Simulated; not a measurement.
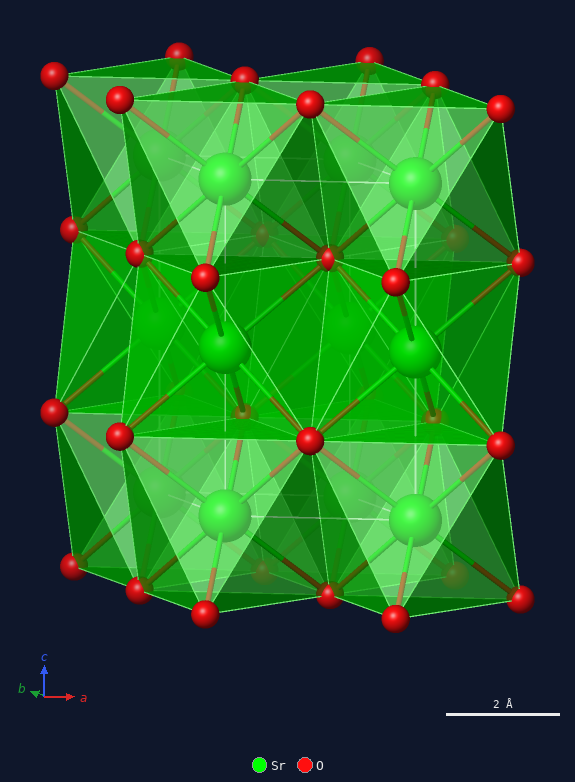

Figure 1. The structure (polyhedral view of the cell of the calculation, seen slightly off an axis; polyhedra are completed across the faces of the cell).

**Band-structure calculation of SrO**

System: SrO (P6₃/mmc, 4 atoms in the cell).
Method: DFT, r2SCAN, plane waves, PAW, no spin polarisation.

The structure was built on a prototype by a generator. The geometry comes from this level: r2SCAN (a point of a series of strains). It belongs to a series of runs on one base structure; here: hydrostatic strain -3.5%.

Input file
```yaml
crystal:
  lattice:
    - [3.4378120316, 0.0, 0.0]
    - [-1.7189060158, 2.9772325528, 0.0]
    - [0.0, 0.0, 6.0349251164]
  atoms:
    - { symbol: Sr, position: [0.0, 0.0, 0.0] }
    - { symbol: Sr, position: [0.0, 0.0, 0.5] }
    - { symbol: O, position: [0.3333333333, 0.6666666667, 0.25] }
    - { symbol: O, position: [0.6666666667, 0.3333333333, 0.75] }
kpoints:
  mp_grid: { grid: [12, 12, 4] }
  band_path:
    path:
      - [0.0, 0.0, 0.0]
      - [0.5, 0.0, 0.0]
      - [0.3333333333, 0.3333333333, 0.0]
      - [0.0, 0.0, 0.5]
      - [0.5, 0.0, 0.5]
      - [0.3333333333, 0.3333333333, 0.5]
    npoints: 1
hamiltonian:
  xc: r2scan
scf:
  occupations: { method: fixed }
  n_extra_bands: 5
output:
  forces: true
  stress: true
  eigenvalues: true
  write_density: true
  write_potential: true
  elf: true
  volumetric_format: npy
```

Hardware: 4 threads of an x86-64 CPU, shared host.

Command:
```bash
dft run input.yaml --threads 4 --pin off --max-ram 3686MiB --backend cpu --events-out ev --progress --plain --runs-dir out
```

What the program printed
```
scf.n_extra_bands = 5 over 16 filled bands (N_el = 32.0): the run solves 21 bands
Engine: dft, x86_64-unknown-linux-gnu
Pseudopotentials: kind: paw
Pseudopotential: Sr, paw, valence charge 10, recommended cutoff 500 eV (meta_gga), Sr.paw
Pseudopotential: O, paw, valence charge 6, recommended cutoff 500 eV (meta_gga), O.paw
Functional definition: r2SCAN
  parameter k0 = 0.174
  parameter k1 = 0.065
  parameter a1 = 4.9479
  exchange = r2scan_x(k0 = k0, k1 = k1, a1 = a1)
  correlation = r2scan_c
Crystal: 4 atoms, lattice volume = 61.768 Å³
Basis set: ecut = 500 eV, 1583 PW (Γ), exchange–correlation on 108×108×180 points (64 copies of the dense FFT grid, shifted against one another)
Bands: 21, of which v1, the nominal top of the filled ones, is band 16 counted from 1 (15 counted from 0)
Symmetry: 24 space group operations
Space group: P63/mmc (ITA 194), of the structure as read, at distance tolerance 4.0e-5 Å
k-points: 57 of 576
Non-local potential: Sr, projectors of the file, l = 0: 3, l = 1: 2, l = 2: 2
Non-local potential: O, projectors of the file, l = 0: 2, l = 1: 2, l = 2: 1
PAW form: soft (Blöchl's): semilocal exchange-correlation on the pseudo side does not see the compensation charge
PAW frozen core: Sr, regenerated for the run's functional (the file was generated under x = pbe(κ = 0.804, μ = 0.2195149727645171), c = pbe(β = 0.06672455060314922))
PAW frozen core: O, regenerated for the run's functional (the file was generated under x = pbe(κ = 0.804, μ = 0.2195149727645171), c = pbe(β = 0.06672455060314922))
PAW one-centre angular grid: Sr, 302 points (default); XC on 160 Gauss nodes
PAW one-centre angular grid: O, 302 points (default); XC on 160 Gauss nodes
Initial density: superposition of atomic densities (neutral atoms: chi_scale 0, normalization atom), corrected by the library's trained network
Initial wavefunctions: pseudopotential atomic-orbital guess
Functional: x = r2scan, c = r2scan; τ floored in thin density (d = 2e-4 eV/Å³)
SCF iter   1: F=—  HF=-8253.074328 eV  |F-HF|=—  |Δ(HF+E_count)|=         —  Δρ=9.32e-3  dr2=7.10e-2  dr2_τ=1.45e-1  ethr=1.77e-3  ⟨swp⟩=6.1  Hψ=6579  notcnv=0  defer=155
preconditioner: auto → Resta (q_TF=auto, 2.445 Å⁻¹)  ε∞=3.3  [insulator: Δε(μ)=4.269 eV  Ē_g=16.583 eV  n_scr=22 (ndim 8)  ℏωp=25.0 eV  f_vac=0.000  ε∞_Penn≈3.3]
SCF iter   2: F=—  HF=-8253.263347 eV  |F-HF|=—  |Δ(HF+E_count)|=   1.89e-1  Δρ=4.90e-3  dr2=6.35e-3  dr2_τ=2.67e-3  ethr=2.22e-4  ⟨swp⟩=2.2  Hψ=2599  notcnv=0  defer=166
SCF iter   3: F=—  HF=-8253.262914 eV  |F-HF|=—  |Δ(HF+E_count)|=   4.33e-4  Δρ=2.21e-3  dr2=1.82e-3  dr2_τ=1.92e-4  ethr=1.98e-5  ⟨swp⟩=2.8  Hψ=1924  notcnv=0  defer=171
SCF iter   4: F=—  HF=-8253.262676 eV  |F-HF|=—  |Δ(HF+E_count)|=   2.37e-4  Δρ=3.84e-4  dr2=6.73e-5  dr2_τ=8.24e-6  ethr=5.68e-6  ⟨swp⟩=2.8  Hψ=1999  notcnv=0  defer=171
SCF iter   5: F=—  HF=-8253.262681 eV  |F-HF|=—  |Δ(HF+E_count)|=   4.10e-6  Δρ=8.65e-5  dr2=5.22e-6  dr2_τ=3.55e-7  ethr=2.10e-7  ⟨swp⟩=2.7  Hψ=1905  notcnv=0  defer=164
SCF iter   6: F=-8253.262681 eV  HF=-8253.262680 eV  |F-HF|=2.69e-8  |Δ(HF+E_count)|=   4.27e-8  Δρ=8.74e-6  dr2=4.10e-8  dr2_τ=6.78e-9  ethr=3.13e-10  ⟨swp⟩=17.7  Hψ=12593  notcnv=0
SCF 1 converged in 6 iterations: F = -8253.262681 eV  dr2 = 4.10e-8
  greatest PAW one-centre occupation: 0.989 electrons in one spin orbital (limit 2), on the Sr atom at site 1 (counted from 0), in its partial waves of l = 0
```

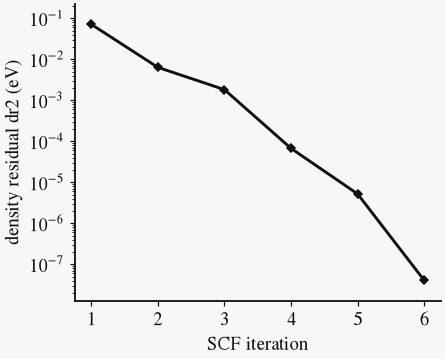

Figure 2. Convergence of the self-consistent field: density residual dr2 against the SCF iteration. The residual falls at every step.

```
NSCF: frozen V_eff on 6 k-points
SCF converged after 6 iterations
Free energy (F): -8253.262681 eV
Harris-Foulkes:  -8253.262680 eV  (|F-HF|=2.69e-8)
Internal energy: -8253.262681 eV  (E = F + TS)
E sigma→0 (E₀):  -8253.262681 eV
Fermi energy:    8.955628 eV
--- Per-component energies (eV) ---
  E_band       = -103.178382
  E_kinetic    = 857.019889
  E_local      = -1656.649995  (includes V_loc(G=0)·N_el)
  E_nonlocal   = 498.874020
  E_hartree    = 449.108147
  E_xc         = -480.961973
  E_vxc        = -576.690653  (∫ρ·V_xc dr)
  E_paw        = -5751.106793  (= ΣΔE_a)
  E_vpaw       = -156.726215  (= ΣTr[D̂ρ^β])
  E_aug_tail   = 0.002072  (compensation charges beyond the density's cutoff)
  E_vtau       = 32.771209  (kinetic-family band-sum trace: ∫τ·v_τ [+ j·A + Jᵃ·Aᵃ] dr)
  E_ewald      = -2169.192092
  E_core_change = -0.355955  (= ΣΔE_core)
  E_smearing   = -0.000000  (= −TS)
  E_closure    = 0.000000  (closes the sum)
  Σ components = -8253.262681   (vs F -8253.262681, Δ=0.00e0)
--- Forces (eV/Å), atoms counted from 1 ---
  atom   1  Sr     0.00000000    -0.00000000     0.00000000
  atom   2  Sr     0.00000000     0.00000000     0.00000000
  atom   3  O     -0.00000000     0.00000000    -0.00000000
  atom   4  O     -0.00000000    -0.00000000     0.00000000
  max |Σ_I F_I| component: 9.25e-18 eV/Å
--- Stress (GPa, compression-positive) ---
       11.856830       0.000000      -0.000000
        0.000000      11.856830      -0.000000
       -0.000000      -0.000000      13.299356
  P = ⅓ Tr σ = 12.3377 GPa (123.377 kbar)
--- Band table (eV; the first three rows and the last of 57) ---
  k-point 0: bands = ["-24.6738", "-24.3521", "-9.3132", "-7.3705", "-5.5573", "-5.5573", "-5.2749", "-5.2749", "-5.1636", "-4.5516", "6.6545", "7.6706", "7.6706", "8.7031", "8.8077", "8.8077", "12.9887", "14.5882", "16.3246", "16.3246", "16.7596"]
  k-point 1: bands = ["-24.6287", "-24.4013", "-9.0665", "-7.7123", "-5.5175", "-5.5175", "-5.3178", "-5.3178", "-5.0382", "-4.6222", "6.8851", "7.8195", "7.8195", "8.2890", "8.6186", "8.6186", "13.6609", "15.2592", "16.5986", "16.5986", "16.7748"]
  k-point 2: bands = ["-24.5170", "-24.5170", "-8.4317", "-8.4317", "-5.4191", "-5.4191", "-5.4191", "-5.4191", "-4.8078", "-4.8078", "7.5080", "7.5080", "8.1996", "8.1996", "8.1996", "8.1996", "15.2098", "15.2098", "16.7853", "16.7853", "17.0983"]
  k-point 56: bands = ["-24.3259", "-24.3259", "-8.3458", "-8.3458", "-6.3348", "-6.3348", "-6.0437", "-6.0437", "-4.8838", "-4.8838", "7.0573", "7.0573", "8.1900", "8.1900", "8.3171", "8.3171", "16.3801", "16.3801", "16.4488", "16.4488", "18.3030"]
```

File bands.tsv
```
# k_distance	band_0	band_1	band_2	band_3	band_4	band_5	band_6	band_7	band_8	band_9	band_10	band_11	band_12	band_13	band_14	band_15	band_16	band_17	band_18	band_19	band_20
# fermi_ev = 8.955628
# lock_threshold_ev = 1e-6
# [0, 0, 0] at k_distance = 0.000000
# [0.5, 0, 0] at k_distance = 1.055206
# [0.3333333333, 0.3333333333, 0] at k_distance = 1.664429
# [0, 0, 0.5] at k_distance = 2.989421
# [0.5, 0, 0.5] at k_distance = 4.044627
# [0.3333333333, 0.3333333333, 0.5] at k_distance = 4.653850
# levels_relative_to = fermi_ev
# free_energy_ev = -8253.262681
# largest_residual_norms_ev = 3.606e-4 4.320e-4 1.531e-3 1.462e-3 1.683e-3 1.833e-3 2.258e-3 2.097e-3 1.489e-3 2.043e-3 1.343e-3 1.571e-3 9.666e-4 1.336e-3 1.271e-3 1.730e-3 1.374e-3 2.183e-3 1.984e-3 2.154e-3 2.272e-3
0.000000	-33.629430	-33.307696	-18.268818	-16.326117	-14.512972	-14.512972	-14.230519	-14.230519	-14.119219	-13.507254	-2.301112	-1.285025	-1.285025	-0.252558	-0.147973	-0.147973	4.033094	5.632561	7.368945	7.368945	7.803964
1.055206	-33.441896	-33.158145	-17.960957	-16.381395	-15.971341	-15.415324	-14.834247	-14.472592	-13.916205	-13.364819	-2.492182	-1.819106	-1.445211	-0.572310	-0.236755	-0.154653	4.108471	6.497034	7.970281	8.796118	9.634201
1.664429	-33.418084	-33.139204	-17.351266	-17.351266	-15.947984	-15.055319	-15.055319	-14.046475	-14.046475	-13.891828	-1.688206	-1.688206	-1.501408	-0.972521	-0.972521	0.000000	6.677024	6.677024	6.803917	8.585807	8.585807
2.989421	-33.472614	-33.472614	-17.387373	-17.387373	-14.374756	-14.374756	-14.374756	-14.374756	-13.763398	-13.763398	-1.447634	-1.447634	-0.756061	-0.756061	-0.756061	-0.756061	6.254134	6.254134	7.829705	7.829705	8.142656
4.044627	-33.303045	-33.303045	-17.404531	-17.404531	-15.112900	-15.112900	-14.658684	-14.658684	-14.076891	-14.076891	-1.540362	-1.540362	-1.025448	-1.025448	-0.806624	-0.806624	5.465915	5.465915	9.626304	9.626304	10.001023
4.653850	-33.281546	-33.281546	-17.301431	-17.301431	-15.290432	-15.290432	-14.999295	-14.999295	-13.839384	-13.839384	-1.898280	-1.898280	-0.765633	-0.765633	-0.638523	-0.638523	7.424470	7.424470	7.493216	7.493216	9.347365
```

File rho_z.tsv
```
# z_ang	rho[e/angstrom^3]
# format = dft-planar-average/11
# lattice	3.437812032	0.000000000	0.000000000
# lattice	-1.718906016	2.977232553	0.000000000
# lattice	0.000000000	0.000000000	6.034925116
# sites	4
# site	38	0.000000000	0.000000000	0.000000000
# site	38	0.000000000	0.000000000	3.017462558
# site	8	0.000000000	1.984821702	1.508731279
# site	8	1.718906016	0.992410851	4.526193837
0.000000	6.278348e-1
0.134109	6.235348e-1
0.268219	6.012003e-1
0.402328	5.466771e-1
0.536438	4.651165e-1
0.670547	3.851890e-1
0.804657	3.407538e-1
0.938766	3.549637e-1
1.072876	4.348190e-1
1.206985	5.555522e-1
1.341094	6.663187e-1
1.475204	7.218444e-1
1.609313	7.028448e-1
1.743423	6.155129e-1
1.877532	4.929824e-1
2.011642	3.873462e-1
2.145751	3.395552e-1
2.279861	3.568019e-1
2.413970	4.226668e-1
2.548079	5.078971e-1
2.682189	5.782791e-1
2.816298	6.157198e-1
2.950408	6.269412e-1
3.084517	6.269412e-1
3.218627	6.157198e-1
3.352736	5.782791e-1
3.486846	5.078971e-1
3.620955	4.226668e-1
3.755065	3.568019e-1
3.889174	3.395552e-1
4.023283	3.873462e-1
4.157393	4.929824e-1
4.291502	6.155129e-1
4.425612	7.028448e-1
4.559721	7.218444e-1
4.693831	6.663187e-1
4.827940	5.555522e-1
4.962050	4.348190e-1
5.096159	3.549637e-1
5.230268	3.407538e-1
5.364378	3.851890e-1
5.498487	4.651165e-1
5.632597	5.466771e-1
5.766706	6.012003e-1
5.900816	6.235348e-1
```

File v_z.tsv
```
# z_ang	v_es[eV]	v_tot[eV]
# format = dft-planar-average/11
# xc	r2scan
# density_cutoff_ev	2000
# datasets	Sr=:simpson_from_first_knot:soft:shift=0	O=:simpson_from_first_knot:soft:shift=0
# lattice	3.437812032	0.000000000	0.000000000
# lattice	-1.718906016	2.977232553	0.000000000
# lattice	0.000000000	0.000000000	6.034925116
# sites	4
# site	38	0.000000000	0.000000000	0.000000000
# site	38	0.000000000	0.000000000	3.017462558
# site	8	0.000000000	1.984821702	1.508731279
# site	8	1.718906016	0.992410851	4.526193837
0.000000	-1.089277e1	-2.315352e1
0.134109	-9.845554e0	-2.199535e1
0.268219	-6.927285e0	-1.880672e1
0.402328	-2.801754e0	-1.429967e1
0.536438	1.602035e0	-9.448971e0
0.670547	5.389987e0	-5.261229e0
0.804657	7.910077e0	-2.520710e0
0.938766	8.659102e0	-1.713417e0
1.072876	8.419459e0	-2.057059e0
1.206985	7.943755e0	-2.872957e0
1.341094	7.424638e0	-3.787751e0
1.475204	7.132689e0	-4.095957e0
1.609313	7.235732e0	-4.017558e0
1.743423	7.672444e0	-3.377113e0
1.877532	8.200217e0	-2.410153e0
2.011642	8.590581e0	-1.812707e0
2.145751	8.486561e0	-1.895212e0
2.279861	6.858769e0	-3.659738e0
2.413970	3.610899e0	-7.222378e0
2.548079	-5.692836e-1	-1.184806e1
2.682189	-4.963159e0	-1.666336e1
2.816298	-8.586660e0	-2.061693e1
2.950408	-1.062813e1	-2.285923e1
3.084517	-1.062813e1	-2.285923e1
3.218627	-8.586660e0	-2.061693e1
3.352736	-4.963159e0	-1.666336e1
3.486846	-5.692836e-1	-1.184806e1
3.620955	3.610899e0	-7.222378e0
3.755065	6.858769e0	-3.659738e0
3.889174	8.486561e0	-1.895212e0
4.023283	8.590581e0	-1.812707e0
4.157393	8.200217e0	-2.410153e0
4.291502	7.672444e0	-3.377113e0
4.425612	7.235732e0	-4.017558e0
4.559721	7.132689e0	-4.095957e0
4.693831	7.424638e0	-3.787751e0
4.827940	7.943755e0	-2.872957e0
4.962050	8.419459e0	-2.057059e0
5.096159	8.659102e0	-1.713417e0
5.230268	7.910077e0	-2.520710e0
5.364378	5.389987e0	-5.261229e0
5.498487	1.602035e0	-9.448971e0
5.632597	-2.801754e0	-1.429967e1
5.766706	-6.927285e0	-1.880672e1
5.900816	-9.845554e0	-2.199535e1
```

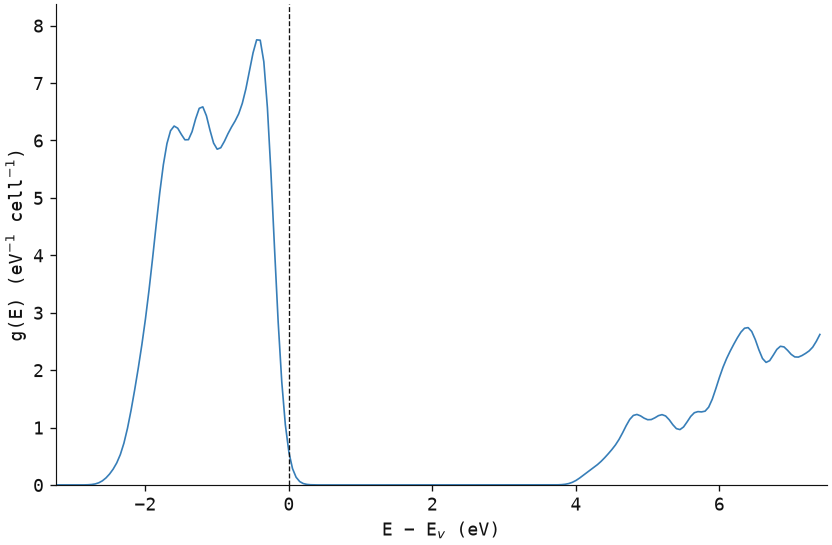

Figure 3. Density of states (the curve is built from the levels of the k mesh with Gaussians 0.3 eV wide, which also blur the band edges), with energies from the valence-band top. There is a gap of 4.03 eV on the k-point mesh. Small ripples come from the finite k-point mesh.

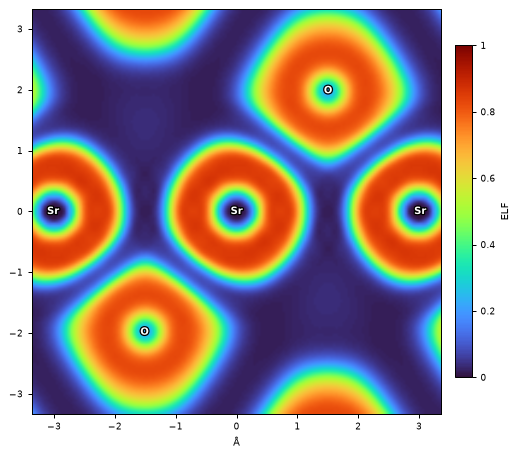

Figure 4. ELF on the (110) plane of the conventional cell. The section cuts through Sr and O sites. The strong features right at Sr lie inside the PAW spheres (semicore, d or f shells) and say nothing about bonding. In a PAW calculation such maps are meaningful between the atoms, not at the nuclei.

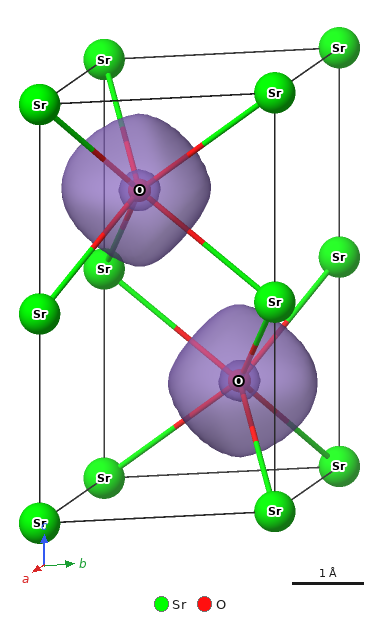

Figure 5. Isosurface of the electron localisation function at 0.6 (purple), seen slightly off an axis. Only the valence region is drawn (cores and ρ < 0.01 e/Å³ removed). Sticks mark near contacts. The outline is the cell set on symmetry axes.

Summary

- outcome: converged
- space group (tolerance 0.01 Å): P6₃/mmc (194)
- electrons treated: 32
- free energy: −8253.2627 eV
- Fermi energy: 8.956 eV
- gap on the k-point mesh: 4.03 eV
- pressure: 12.34 GPa
- largest force (length of the vector): under 0.001 eV/Å
- wall time: 9.9 s (CPU time 28 s)
- peak memory: 0.54 GiB

The cell is under a pressure of 12.3 GPa at this level, so it is not at its volume of zero pressure.
